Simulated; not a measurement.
**PtSe₂: geometry relaxation (part 2 of 2)**

PtSe₂ (Fm-3m, 3 atoms in the cell); DFT, r2SCAN+rVV10, plane waves, PAW, no spin polarisation; cutoff 500 eV, 6×6×6 k-mesh, Fermi–Dirac smearing of 0.03 eV. The structure was built on a prototype by a generator. The geometry comes from this level: PBEsol.

Geometry of the input (Å; fractional positions):
```
0.0000  3.1001  3.1001
3.1001  0.0000  3.1001
3.1001  3.1001  0.0000
Pt 0.0000  0.0000  0.0000
Se 0.2500  0.2500  0.2500
Se 0.7500  0.7500  0.7500
```

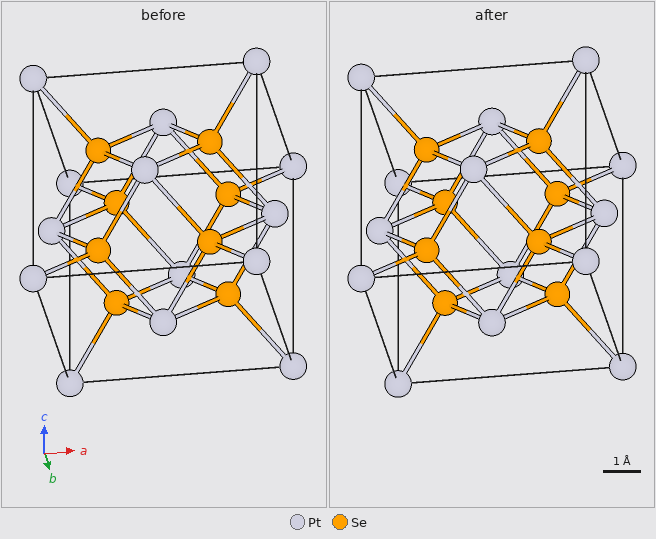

**Figure 1.** Before (left) and after (right) the relaxation, at one scale (ball-and-stick view of the cell 4 times as large as that of the calculation, set on its symmetry axes, seen at an oblique angle). After 3 geometry steps the energy has fallen by 2.4 meV per atom. All forces vanish by symmetry, so only the cell relaxes. Pressure: 2.23 GPa at the start and 0.00 GPa at the end. The line search rejected the trial step at point 1 (counted from 0) and went back. The atoms keep their places relative to the cell (all moves are under 0.005 Å). Cell: a = b = c 6.200 → 6.237 Å (+0.6 %). Volume +1.8 %. Among the contacts that change: Pt1–Se2 2.685 → 2.701 Å. The space group stays Fm-3m (No. 225). A last SCF at the same geometry on a re-selected plane-wave basis shifts the energy by −0.1 meV per atom. (Atoms are counted from 1 in the order of the input.)

```
basis re-selected at this cell: Δ(F+E_penalty+E_count) = -1.685e-4 eV, ΔP = +0.002 GPa vs the last step (what re-selecting the basis moved, of the pressure what is left beyond the Pulay correction that the steps carried, after the strain that the cell walked since its last selection, with what the two solves' SCF thresholds leave and, on support functions, any second-order correction that the steps lacked; it is no measure of the basis error at this ecutwfc). This SCF's stress stands 1.03e-3 GPa from its target on what of the cell is left free (relax.cell.stress_tol is 5.00e-2 GPa) and its largest allowed force component is 5.40e-17 eV/Å (relax.f_tol is 1.00e-2 eV/Å): within both
SCF converged after 6 iterations
Free energy (F): -23486.994041 eV
Harris-Foulkes:  -23486.994041 eV  (|F-HF|=7.28e-12)
Internal energy: -23486.982159 eV  (E = F + TS)
E sigma→0 (E₀):  -23486.988100 eV
Entropy (-TS):   -0.011882 eV (-3.961 meV/atom)
Fermi energy:    13.749696 eV
--- Per-component energies (eV) ---
  E_band       = -991.823565
  E_kinetic    = 871.602095
  E_local      = -6450.413469  (includes V_loc(G=0)·N_el)
  E_nonlocal   = -984.745439
  E_hartree    = 2986.587632
  E_xc         = -439.456958
  E_vxc        = -546.324467  (∫ρ·V_xc dr)
  E_paw        = -13331.608497  (= ΣΔE_a)
  E_vpaw       = 112.699678  (= ΣTr[D̂ρ^β])
  E_aug_tail   = -0.000303  (compensation charges beyond the density's cutoff)
  E_vtau       = 32.183010  (kinetic-family band-sum trace: ∫τ·v_τ [+ j·A + Jᵃ·Aᵃ] dr)
  E_ewald      = -6135.186186
  E_core_change = -3.761035  (= ΣΔE_core)
  E_smearing   = -0.011882  (= −TS)
  E_closure    = 0.000000  (closes the sum)
  Σ components = -23486.994041   (vs F -23486.994041, Δ=0.00e0)
--- Forces (eV/Å), atoms counted from 1 ---
  atom   1  Pt    -0.00000000     0.00000000     0.00000000
  atom   2  Se     0.00000000    -0.00000000    -0.00000000
  atom   3  Se    -0.00000000     0.00000000     0.00000000
  max |Σ_I F_I| component: 3.24e-17 eV/Å
--- Stress (GPa, compression-positive) ---
       -0.001033       0.000000       0.000000
        0.000000      -0.001033       0.000000
        0.000000       0.000000      -0.001033
  P = ⅓ Tr σ = -0.0010 GPa (-0.010 kbar)
--- Band table (eV; the first three rows and the last of 16) ---
  k-point 0: bands = ["-87.8214", "-41.4497", "-41.4497", "-41.4497", "-36.4277", "-36.4277", "-36.4229", "-36.4229", "-36.4229", "-36.4198", "-36.4198", "-36.4198", "-36.4143", "-36.4143", "-3.2311", "1.0233", "6.4679", "6.4679", "6.4679", "9.5007", "9.5007", "12.2754", "12.2754", "12.2754", "13.8049", "13.8049", "13.8049", "15.8008", "17.1808", "17.1808"]
  k-point 1: bands = ["-87.8214", "-41.4500", "-41.4498", "-41.4498", "-36.4268", "-36.4268", "-36.4231", "-36.4227", "-36.4227", "-36.4200", "-36.4200", "-36.4199", "-36.4152", "-36.4152", "-2.9827", "0.5744", "6.6336", "6.6336", "7.2007", "9.3359", "9.3359", "10.5712", "11.8433", "11.8433", "13.1406", "13.7452", "13.7452", "16.5806", "18.0143", "18.0143"]
  k-point 2: bands = ["-87.8214", "-41.4505", "-41.4498", "-41.4498", "-36.4243", "-36.4243", "-36.4229", "-36.4223", "-36.4223", "-36.4206", "-36.4206", "-36.4206", "-36.4176", "-36.4176", "-2.3055", "-0.3321", "7.0055", "7.0055", "8.5543", "8.7393", "9.2058", "9.2058", "10.7404", "10.7404", "11.9431", "13.8488", "13.8488", "17.5083", "19.8520", "19.8520"]
  k-point 15: bands = ["-87.8214", "-41.4506", "-41.4503", "-41.4501", "-36.4259", "-36.4237", "-36.4236", "-36.4219", "-36.4217", "-36.4214", "-36.4213", "-36.4201", "-36.4182", "-36.4159", "-1.3298", "-0.8707", "5.3042", "6.6942", "8.0422", "8.6039", "8.7556", "9.7843", "10.3160", "11.4080", "13.2524", "13.8595", "15.4545", "16.2860", "19.7156", "21.4420"]
--- Relaxed structure (4 steps of the walk, 3 accepted, 1 SCFs on fresh bases) ---
  F+E_penalty+E_count = -23486.99404051 eV   max|allowed force component| = 5.397e-17 eV/Å   (the final SCF, on the basis selected at the relaxed cell)
  cell:  # Å, volume = 60.6545 Å³
    - [3.3119918213821335e-34, 3.1184896075352637, 3.1184896075352637]
    - [3.1184896075352637, -6.92652135721744e-35, 3.1184896075352637]
    - [3.1184896075352637, 3.1184896075352637, -5.023718363682996e-34]
  atoms:
    - { symbol: Pt, position: [3.578110833080619e-35, 3.8962849689536535e-36, -1.0323132874490691e-34] }
    - { symbol: Se, position: [0.24999999999999997, 0.24999999999999997, 0.24999999999999997] }
    - { symbol: Se, position: [0.75, 0.75, 0.75] }
```

File rho_z.tsv
```
# z_ang	rho[e/angstrom^3]
# format = dft-planar-average/11
# lattice	0.000000000	3.118489608	3.118489608
# lattice	3.118489608	-0.000000000	3.118489608
# lattice	3.118489608	3.118489608	-0.000000000
# sites	3
# site	78	-0.000000000	-0.000000000	0.000000000
# site	34	1.559244804	1.559244804	1.559244804
# site	34	4.677734411	4.677734411	4.677734411
0.000000	1.106338e0
0.122506	1.091487e0
0.245012	1.051189e0
0.367518	9.979159e-1
0.490023	9.545340e-1
0.612529	9.539368e-1
0.735035	1.022210e0
0.857541	1.148480e0
0.980047	1.268773e0
1.102553	1.294542e0
1.225058	1.178189e0
1.347564	9.533651e-1
1.470070	7.034216e-1
1.592576	4.968186e-1
1.715082	3.567031e-1
1.837588	2.735265e-1
1.960093	2.290433e-1
2.082599	2.090008e-1
2.205105	2.036808e-1
2.327611	2.090008e-1
2.450117	2.290433e-1
2.572623	2.735265e-1
2.695129	3.567031e-1
2.817634	4.968186e-1
2.940140	7.034216e-1
3.062646	9.533651e-1
3.185152	1.178189e0
3.307658	1.294542e0
3.430164	1.268773e0
3.552669	1.148480e0
3.675175	1.022210e0
3.797681	9.539368e-1
3.920187	9.545340e-1
4.042693	9.979159e-1
4.165199	1.051189e0
4.287704	1.091487e0
```

File v_z.tsv
```
# z_ang	v_es[eV]	v_tot[eV]
# format = dft-planar-average/11
# xc	r2scan
# density_cutoff_ev	2500
# datasets	Pt=:simpson_from_first_knot:soft:shift=0	Se=:simpson_from_first_knot:soft:shift=0
# lattice	0.000000000	3.118489608	3.118489608
# lattice	3.118489608	-0.000000000	3.118489608
# lattice	3.118489608	3.118489608	-0.000000000
# sites	3
# site	78	-0.000000000	-0.000000000	0.000000000
# site	34	1.559244804	1.559244804	1.559244804
# site	34	4.677734411	4.677734411	4.677734411
0.000000	1.861695e0	-1.251512e1
0.122506	1.910895e0	-1.241717e1
0.245012	2.138201e0	-1.206885e1
0.367518	2.685816e0	-1.133238e1
0.490023	3.586385e0	-1.011216e1
0.612529	4.758666e0	-8.533685e0
0.735035	6.084066e0	-6.818712e0
0.857541	7.429769e0	-5.078622e0
0.980047	8.655869e0	-3.435966e0
1.102553	9.643067e0	-2.008100e0
1.225058	1.034901e1	-8.790566e-1
1.347564	1.083708e1	-1.606358e-2
1.470070	1.120834e1	7.843423e-1
1.592576	1.152037e1	1.504035e0
1.715082	1.181732e1	2.079905e0
1.837588	1.214751e1	2.654236e0
1.960093	1.253349e1	3.235833e0
2.082599	1.289171e1	3.719596e0
2.205105	1.304243e1	3.927865e0
2.327611	1.289171e1	3.719596e0
2.450117	1.253349e1	3.235833e0
2.572623	1.214751e1	2.654236e0
2.695129	1.181732e1	2.079905e0
2.817634	1.152037e1	1.504035e0
2.940140	1.120834e1	7.843423e-1
3.062646	1.083708e1	-1.606358e-2
3.185152	1.034901e1	-8.790566e-1
3.307658	9.643067e0	-2.008100e0
3.430164	8.655869e0	-3.435966e0
3.552669	7.429769e0	-5.078622e0
3.675175	6.084066e0	-6.818712e0
3.797681	4.758666e0	-8.533685e0
3.920187	3.586385e0	-1.011216e1
4.042693	2.685816e0	-1.133238e1
4.165199	2.138201e0	-1.206885e1
4.287704	1.910895e0	-1.241717e1
```

Trajectory as extended XYZ (Å, eV, eV/Å), 5 frames, from step=1 to step=5
```
3
Lattice="0.0000 3.1001 3.1001 3.1001 0.0000 3.1001 3.1001 3.1001 0.0000" Properties=species:S:1:pos:R:3:forces:R:3 step=1 energy=-23486.98674 pressure_GPa=2.23
Pt    0.0000    0.0000    0.0000    0.0000   0.0000   0.0000
Se    1.5500    1.5500    1.5500    0.0000   0.0000   0.0000
Se    4.6501    4.6501    4.6501    0.0000   0.0000   0.0000
3
Lattice="0.0000 3.1399 3.1399 3.1399 0.0000 3.1399 3.1399 3.1399 0.0000" Properties=species:S:1:pos:R:3:forces:R:3 step=2 energy=-23486.98426 pressure_GPa=-2.36 accepted=F
Pt    0.0000    0.0000    0.0000    0.0000   0.0000   0.0000
Se    1.5699    1.5699    1.5699    0.0000   0.0000   0.0000
Se    4.7098    4.7098    4.7098    0.0000   0.0000   0.0000
3
Lattice="0.0000 3.1192 3.1192 3.1192 0.0000 3.1192 3.1192 3.1192 0.0000" Properties=species:S:1:pos:R:3:forces:R:3 step=3 energy=-23486.99386 pressure_GPa=-0.08
Pt    0.0000    0.0000    0.0000    0.0000   0.0000   0.0000
Se    1.5596    1.5596    1.5596    0.0000   0.0000   0.0000
Se    4.6788    4.6788    4.6788    0.0000   0.0000   0.0000
3
Lattice="0.0000 3.1185 3.1185 3.1185 0.0000 3.1185 3.1185 3.1185 0.0000" Properties=species:S:1:pos:R:3:forces:R:3 step=4 energy=-23486.99387 pressure_GPa=-0.00
Pt    0.0000    0.0000    0.0000    0.0000   0.0000   0.0000
Se    1.5592    1.5592    1.5592    0.0000   0.0000   0.0000
Se    4.6777    4.6777    4.6777    0.0000   0.0000   0.0000
3
Lattice="0.0000 3.1185 3.1185 3.1185 0.0000 3.1185 3.1185 3.1185 0.0000" Properties=species:S:1:pos:R:3:forces:R:3 step=5 energy=-23486.99404 pressure_GPa=-0.00
Pt    0.0000    0.0000    0.0000    0.0000   0.0000   0.0000
Se    1.5592    1.5592    1.5592    0.0000   0.0000   0.0000
Se    4.6777    4.6777    4.6777    0.0000   0.0000   0.0000
```

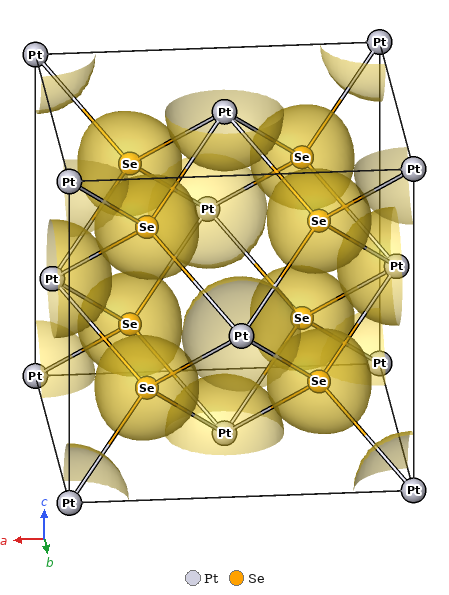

**Figure 2.** Isosurface of the valence electron density at 0.6 e/Å³ (yellow), seen at an oblique angle. Sticks mark near contacts. The outline is the cell set on symmetry axes. At this value the density breaks into separate islands; it holds about 80 % of the electrons treated as valence (semicore included). It is pinched off along the Pt–Se (2.70 Å) contacts. On the grid the lowest density along these lines, outside the cores, is 0.4 e/Å³ (Pt–Se, 2.70 Å). The fields are those of the smooth PAW valence density.

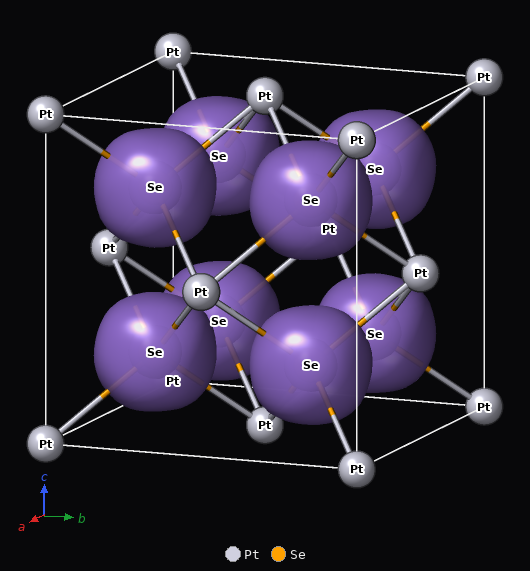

**Figure 3.** Isosurface of the ELF at 0.6 (purple), seen slightly off an axis. Core shells and regions of very low density are left out. Sticks mark near contacts. The outline is the cell set on symmetry axes. Values along some short contacts: Pt–Se (2.70 Å): the ELF peaks at about 0.80 in the valence shell of Se, 0.8 Å from its nucleus, and drops to about 0.25 between the two atoms.

Summary

| quantity | value |
| --- | --- |
| outcome | converged |
| space group (tolerance 0.01 Å) | Fm-3m (225) |
| electrons treated | 50 |
| free energy | −23486.9940 eV |
| Fermi energy | 13.750 eV |
| band gap | none (metallic) |
| pressure | 0.00 GPa |
| final volume | 60.65 Å³ |
| largest force (length of the vector) at the end | under 0.001 eV/Å |
| final cell | a = 4.410 Å, b = 4.410 Å, c = 4.410 Å, α = 60.00°, β = 60.00°, γ = 60.00° |
| hardware | 2 threads of Arm Neoverse V1, 24 GiB of memory available, shared host |
| wall time | 23 s (CPU time 45 s) |
| peak memory | 0.57 GiB |

Spin–orbit coupling is left out, which matters for Pt.
